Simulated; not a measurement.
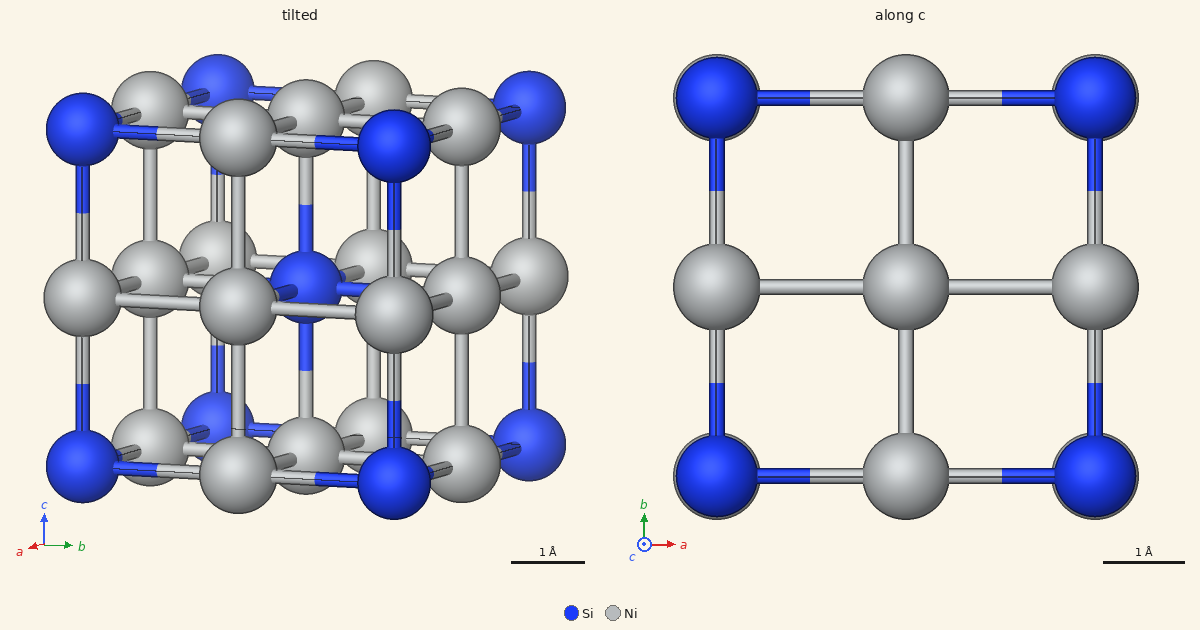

The figure gives a ball-and-stick picture of the atoms, viewed slightly off an axis and along the c axis. Atoms at the boundary of the conventional unit cell (the box) are drawn once for each face, edge or corner they touch. Cell: a = 4.67 Å, b = 4.67 Å, c = 4.67 Å, α = 90.00°, β = 90.00°, γ = 90.00°.

The cell started as a random cell made by a generator, so it need not be a real form of the compound. Earlier steps of the study may have refined or changed the cell and positions. The program was used for an electronic-structure calculation on it.

> Give a description of the structure.

Formula: SiNi₃. The space group is Im-3m (No. 229); the lattice is body-centred cubic. The cell comprises 2 formula units: 2 Si, 6 Ni. Si is linked to six Ni in an octahedral arrangement at about 2.3 Å. Each Ni has four Ni and two Si in an octahedral arrangement (about 2.3 Å to Ni, 2.3 Å to Si). The bonds build a three-dimensional framework.

Theory: DFT PBE, scalar-relativistic, plane waves, PAW. Numerical settings: plane-wave cutoff 420 eV, k-points about 0.14 Å⁻¹ apart, Gaussian smearing of 0.1 eV, no spin polarisation (a spin-restricted run, not always the ground state).

> Does it come out as a metal, or with a gap?

No gap: in this calculation bands cross the Fermi level.

> How charged are the atoms, by the Bader scheme?

Si +0.45 e; Ni -0.15 e.

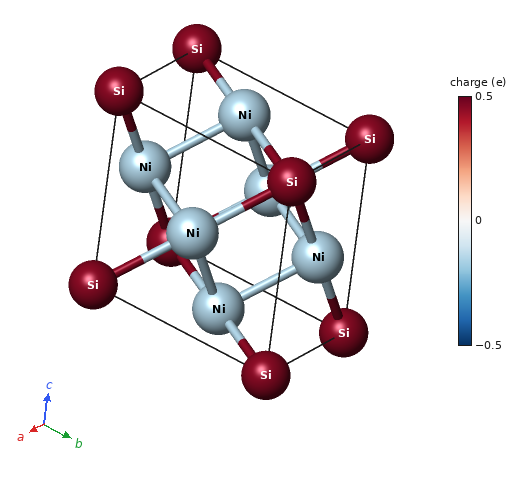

The atoms coloured by those charges. The run's cell of 4 atoms is drawn, so axes and origin can differ from the first picture.

> Do the forces and the stress vanish for this geometry?

Yes. All forces vanish to within 0.01 eV/Å. The pressure is 0.0 GPa, close to zero.

Timing: a run of the PBE single point behind this (4 atoms in its input) took 58 s on one thread of Arm Neoverse V1, with a peak memory of 0.46 GiB. Command: `dft run input.yaml --threads 1 --pin off --max-ram 2560MiB --backend cpu --events-out ev --progress --plain --runs-dir out`. The host was shared, so the time is rough. The program was a development build.
